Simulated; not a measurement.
# GaN: a changed input and its effect

System: GaN (4 atoms in the cell).
Method of run A: DFT PBE, scalar-relativistic, plane waves, PAW, no spin polarisation.

The structure was made by a generator, so it may or may not be a known phase. Text and figures count atoms from 1; the logs count them from 0 in places.

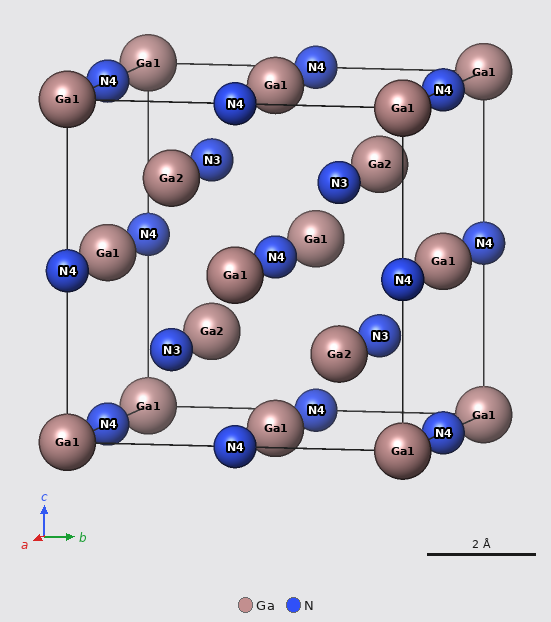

Fig. 1: The structure as given in the input (ball-and-stick view of the cell 4 times as large as that of the calculation, set on its symmetry axes, seen slightly off an axis; atoms are numbered from 1 in the order of the input).

**The input, run A**
```yaml
crystal:
  lattice:
    - [0.0, 3.21957978, 3.21957978]
    - [3.21957978, 0.0, 3.21957978]
    - [3.21957978, 3.21957978, 0.0]
  atoms:
    - { symbol: Ga, position: [0.0, 0.0, 0.0] }
    - { symbol: Ga, position: [0.25, 0.25, 0.25] }
    - { symbol: "N", position: [0.75, 0.75, 0.75] }
    - { symbol: "N", position: [0.5, 0.5, 0.5] }
basis:
  ecutwfc: 420
kpoints:
  mp_grid: { grid: [6, 6, 6] }
hamiltonian:
  xc: pbe
scf:
  occupations: { method: gaussian, width: 0.1 }
  lower_state_search: "off"
output:
  forces: true
  stress: true
  eigenvalues: true
```

Launched with:
```bash
dft run input.yaml --threads 1 --pin off --max-ram 2560MiB --backend cpu --events-out ev --progress --plain --runs-dir out
```

Hardware: 1 thread of Intel Xeon @ 2.50GHz (Skylake/Cascade Lake), 32 GiB of memory available, shared host.

**Output, shortened to warnings, some set-up lines, iterations and results (run A)**
```
Basis set: ecut = 420 eV, 1291 PW (Γ), exchange–correlation on 64×64×64 points (8 copies of the dense FFT grid, shifted against one another)
Symmetry: 48 space group operations
k-points: 16 of 216
Initial density: superposition of atomic densities (neutral atoms: chi_scale 0, normalization atom), corrected by the library's trained network
[...]
SCF iter   1: F=—  HF=-8325.352954 eV  |F-HF|=—  |Δ(HF+E_count)|=         —  Δρ=4.31e-3  dr2=1.73e-2  ethr=1.77e-3  ⟨swp⟩=5.0  Hψ=1308  notcnv=0
SCF iter   2: F=—  HF=-8325.350132 eV  |F-HF|=—  |Δ(HF+E_count)|=   2.82e-3  Δρ=1.66e-3  dr2=8.44e-4  ethr=4.80e-5  ⟨swp⟩=1.0  Hψ=480  notcnv=0
SCF iter   3: F=—  HF=-8325.350333 eV  |F-HF|=—  |Δ(HF+E_count)|=   2.00e-4  Δρ=3.34e-4  dr2=5.39e-5  ethr=2.34e-6  ⟨swp⟩=2.0  Hψ=606  notcnv=0
SCF iter   4: F=—  HF=-8325.350333 eV  |F-HF|=—  |Δ(HF+E_count)|=   2.82e-7  Δρ=2.21e-4  dr2=1.23e-5  ethr=1.50e-7  ⟨swp⟩=2.0  Hψ=639  notcnv=0
SCF iter   5: F=—  HF=-8325.350344 eV  |F-HF|=—  |Δ(HF+E_count)|=   1.08e-5  Δρ=3.36e-5  dr2=2.97e-7  ethr=3.42e-8  ⟨swp⟩=2.6  Hψ=599  notcnv=0
SCF iter   6: F=-8325.350344 eV  HF=-8325.350344 eV  |F-HF|=2.67e-10  |Δ(HF+E_count)|=   1.53e-7  Δρ=1.94e-6  dr2=1.30e-9  ethr=2.78e-10  ⟨swp⟩=4.2  Hψ=1352  notcnv=0
SCF 1 converged in 6 iterations: F = -8325.350344 eV  dr2 = 1.30e-9
SCF converged after 6 iterations
Free energy (F): -8325.350344 eV
Harris-Foulkes:  -8325.350344 eV  (|F-HF|=2.67e-10)
Internal energy: -8325.331411 eV  (E = F + TS)
E sigma→0 (E₀):  -8325.340877 eV
Entropy (-TS):   -0.018933 eV (-4.733 meV/atom)
Fermi energy:    5.634337 eV
--- Per-component energies (eV) ---
  E_band       = -169.976721
  E_kinetic    = 458.076958
  E_local      = -4264.220967  (includes V_loc(G=0)·N_el)
  E_nonlocal   = 939.688725
  E_hartree    = 1898.757372
  E_xc         = -248.081473
  E_vxc        = -254.169404  (∫ρ·V_xc dr)
  E_paw        = -4222.637044  (= ΣΔE_a)
  E_vpaw       = -846.864893  (= ΣTr[D̂ρ^β])
  E_aug_tail   = -0.000117  (compensation charges beyond the density's cutoff)
  E_ewald      = -2886.914863
  E_smearing   = -0.018933  (= −TS)
  E_closure    = -0.000000  (closes the sum)
  Σ components = -8325.350344   (vs F -8325.350344, Δ=0.00e0)
--- Forces (eV/Å), atoms counted from 1 ---
  atom   1  Ga     0.00000000     0.00000000    -0.00000000
  atom   2  Ga     0.00000000     0.00000000     0.00000000
  atom   3  N      0.00000000    -0.00000000     0.00000000
  atom   4  N      0.00000000    -0.00000000     0.00000000
  max |Σ_I F_I| component: 5.55e-17 eV/Å
--- Stress (GPa, compression-positive) ---
      -15.194345      -0.000000      -0.000000
       -0.000000     -15.194345       0.000000
        0.000000       0.000000     -15.194345
  P = ⅓ Tr σ = -15.1943 GPa (-151.943 kbar)
```

The input of run B differs as follows (lines with − go, lines with + come):
```diff
-    - { symbol: "N", position: [0.75, 0.75, 0.75] }
-    - { symbol: "N", position: [0.5, 0.5, 0.5] }
+    - { symbol: "N", position: [0.75, 0.75, 0.75], spin: 1.0 }
+    - { symbol: "N", position: [0.5, 0.5, 0.5], spin: 1.0 }
+  populations: true
+magnetization:
+  spin_polarized: true
```

What does this change do to the results?

With the same functional and potentials, run B lies 31.2 meV per atom lower. The pressure goes from −15.19 to −8.45 GPa. With spin allowed, the absolute moment of the cell comes to 3.59 μB. Exchange favours parallel spins in the open shell, so the polarised state lies below the unpolarised one. The SCF takes 20 iterations against 6. The two runs start from different initial densities, which also moves the count.

**Output, shortened to warnings, some set-up lines, iterations and results (run B)**
```
Basis set: ecut = 420 eV, 1291 PW (Γ), exchange–correlation on 64×64×64 points (8 copies of the dense FFT grid, shifted against one another)
Symmetry: 48 space group operations
k-points: 16 of 216
Initial density: superposition of atomic densities (chi_scale 0.1, normalization cell, long waves kept (reshape's long-wave potential 0.04 eV rms))
[...]
SCF iter   1: F=—  HF=-8326.083505 eV  |F-HF|=—  |Δ(HF+E_count)|=         —  Δρ=3.19e-2 (↑3.16e-2 ↓3.19e-2)  dr2=3.46e0  dr2_m=2.30e-3  M=1.884 μB ∫|m|=1.966 μB  β_m=0.30  …
SCF iter   2: F=—  HF=-8325.519997 eV  |F-HF|=—  |Δ(HF+E_count)|=   5.64e-1  Δρ=1.72e-2 (↑9.98e-3 ↓1.72e-2)  dr2=4.91e-1  dr2_m=1.83e-2  M=2.041 μB ∫|m|=2.128 μB  β_m=1.00  …
SCF iter   3: F=—  HF=-8325.433542 eV  |F-HF|=—  |Δ(HF+E_count)|=   8.65e-2  Δρ=7.81e-3 (↑7.81e-3 ↓6.85e-3)  dr2=3.82e-2  dr2_m=1.69e-2  M=2.186 μB ∫|m|=2.304 μB  β_m=1.00  …
SCF iter   4: F=—  HF=-8325.423374 eV  |F-HF|=—  |Δ(HF+E_count)|=   1.02e-2  Δρ=4.60e-3 (↑4.60e-3 ↓3.36e-3)  dr2=4.44e-3  dr2_m=7.43e-3  M=2.309 μB ∫|m|=2.439 μB  β_m=1.00  …
SCF iter   5: F=—  HF=-8325.432470 eV  |F-HF|=—  |Δ(HF+E_count)|=   9.10e-3  Δρ=3.22e-3 (↑3.22e-3 ↓2.23e-3)  dr2=1.65e-3  dr2_m=3.95e-3  M=2.400 μB ∫|m|=2.539 μB  β_m=1.00  …
[... 11 lines ...]
SCF iter  17: F=—  HF=-8325.474956 eV  |F-HF|=—  |Δ(HF+E_count)|=   1.85e-6  Δρ=6.60e-5 (↑6.60e-5 ↓4.09e-5)  dr2=1.54e-6  dr2_m=1.66e-6  M=3.497 μB ∫|m|=3.624 μB  β_m=0.95  …
SCF iter  18: F=-8325.474958 eV  HF=-8325.474958 eV  |F-HF|=2.54e-8  |Δ(HF+E_count)|=   2.52e-6  Δρ=1.63e-5 (↑1.63e-5 ↓9.97e-6)  dr2=9.73e-8  dr2_m=9.95e-8  M=3.490 μB …
SCF iter  19: F=-8325.474958 eV  HF=-8325.474958 eV  |F-HF|=3.33e-9  |Δ(HF+E_count)|=   7.37e-8  Δρ=1.11e-5 (↑1.11e-5 ↓6.93e-6)  dr2=3.51e-8  dr2_m=4.80e-8  M=3.490 μB …
SCF iter  20: F=-8325.474958 eV  HF=-8325.474958 eV  |F-HF|=4.37e-11  |Δ(HF+E_count)|=   8.15e-8  Δρ=5.18e-7 (↑5.18e-7 ↓3.38e-7)  dr2=4.15e-11  dr2_m=1.09e-10  M=3.491 μB …
SCF 1 converged in 20 iterations: F = -8325.474958 eV  dr2 = 4.15e-11
SCF converged after 20 iterations
Magnetization: 3.4914 μB (19.7457 up, 16.2543 down)
Absolute magnetization: 3.5906 μB (∫|ρ↑−ρ↓|, with the PAW one-centre terms)
Spin contamination: 0.1095 ħ² per cell (⟨S²⟩ above its minimum at these occupations)
Per-site moments (μB) at R_I (Å): [(0.03488795351107177, 1.1501481250836696), (0.03488795351107181, 1.1501481250836696), (1.6473389262722449, 1.1501481250836696), (1.6473389262722449, 1.1501481250836696)]
Free energy (F): -8325.474958 eV
Harris-Foulkes:  -8325.474958 eV  (|F-HF|=4.37e-11)
Internal energy: -8325.458022 eV  (E = F + TS)
E sigma→0 (E₀):  -8325.466490 eV
Entropy (-TS):   -0.016936 eV (-4.234 meV/atom)
Fermi energy:    5.611968 eV
--- Per-component energies (eV) ---
  E_band       = -166.954225
  E_kinetic    = 463.988887
  E_local      = -4271.590854  (includes V_loc(G=0)·N_el)
  E_nonlocal   = 940.063463
  E_hartree    = 1902.194396
  E_xc         = -250.215700
  E_vxc        = -256.918650  (∫ρ·V_xc dr)
  E_paw        = -4222.983243  (= ΣΔE_a)
  E_vpaw       = -846.885724  (= ΣTr[D̂ρ^β])
  E_aug_tail   = -0.000109  (compensation charges beyond the density's cutoff)
  E_ewald      = -2886.914863
  E_smearing   = -0.016936  (= −TS)
  E_closure    = 0.000000  (closes the sum)
  Σ components = -8325.474958   (vs F -8325.474958, Δ=0.00e0)
--- Forces (eV/Å), atoms counted from 1 ---
  atom   1  Ga     0.00000000    -0.00000000     0.00000000
  atom   2  Ga     0.00000000     0.00000000     0.00000000
  atom   3  N     -0.00000000     0.00000000     0.00000000
  atom   4  N     -0.00000000     0.00000000     0.00000000
  max |Σ_I F_I| component: 1.85e-16 eV/Å
--- Stress (GPa, compression-positive) ---
       -8.451884      -0.000000      -0.000000
       -0.000000      -8.451884       0.000000
       -0.000000      -0.000000      -8.451884
  P = ⅓ Tr σ = -8.4519 GPa (-84.519 kbar)
--- Löwdin populations: 4 sites ---
  site symbol       q [e]    m [muB]
     0     Ga     12.6958    -0.0308
     1     Ga     12.6958    -0.0308
     2      N      5.2681     1.7774
     3      N      5.2681     1.7774
  spilling = 0.002006 (of n_electrons = 36.000000)
```

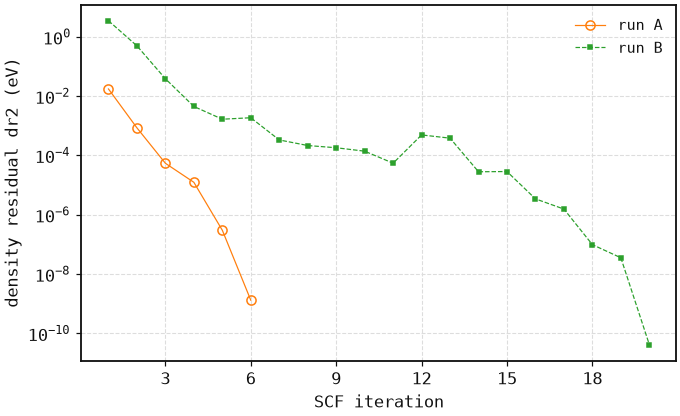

Fig. 2: Convergence of the two runs: density residual dr2 against the SCF iteration. Run A takes 6 iterations in all, and run B takes 20.

**The two runs side by side**

| quantity | run A | run B |
| --- | --- | --- |
| outcome | converged | converged |
| free energy per atom (eV) | −2081.3376 | −2081.3687 |
| energy per atom, smearing taken to zero (eV) | −2081.3352 | −2081.3666 |
| gap on the mesh (eV) | 0.00 | 0.00 |
| pressure (GPa) | −15.19 | −8.45 |
| largest force (eV/Å) | 0.000 | 0.000 |
| SCF iterations | 6 | 20 |
| irreducible k-points | 16 | 16 |
| plane waves at Γ | 1291 | 1291 |
| net moment of the cell (μB) | – | 3.49 |
| absolute moment of the cell (μB) | – | 3.59 |
| wall time (shared host) | 2 s | 8 s |

For run A: The cell is under a tension of 15.2 GPa at this level, so it is not at its volume of zero pressure. For run B: The cell is under a tension of 8.5 GPa at this level, so it is not at its volume of zero pressure.
